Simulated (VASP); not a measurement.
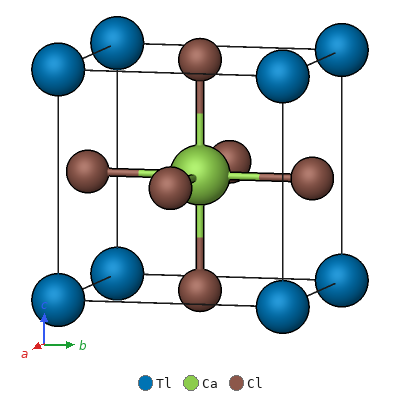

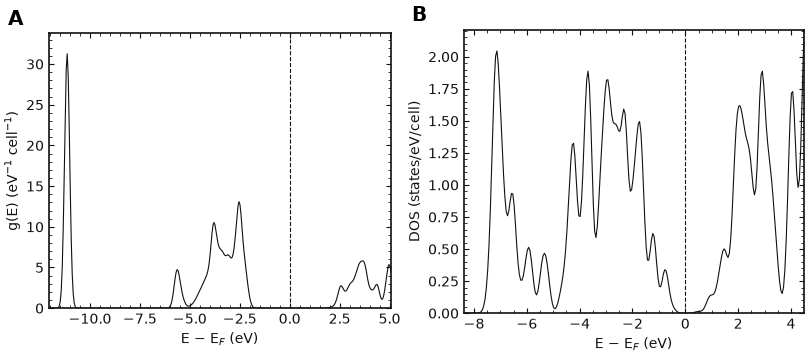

The first picture shows a structure, the second two computed total densities of states of different materials (energies from the Fermi level, put mid-gap where there is a gap; curves built from the levels of the k mesh are broadened by Gaussians of 0.3 to 0.4 eV). The structure was calculated with DFT, PBE, plane waves, PAW (VASP).

Which plot belongs to the structure shown?

A. The structure is CaTlCl3, space group Pm-3m, 5 atoms in the cell, cubic perovskite type, hydrostatic strain −4.0%, and the calculation gives a gap of 4.1 eV. The other plot: B is GaAs, space group R3m (No. 160), 2 atoms in the cell, zincblende type, shear (111) strain −0.5% (r2SCAN, gap 1.0 eV).

Wall time of the runs: PBE single point (5 atoms), 77 s; r2SCAN single point (2 atoms), 2.9 min. They ran on one MPI rank of Intel Xeon Platinum 8488C. Each time covers all that its run computed. The hosts were shared, so the times are rough.
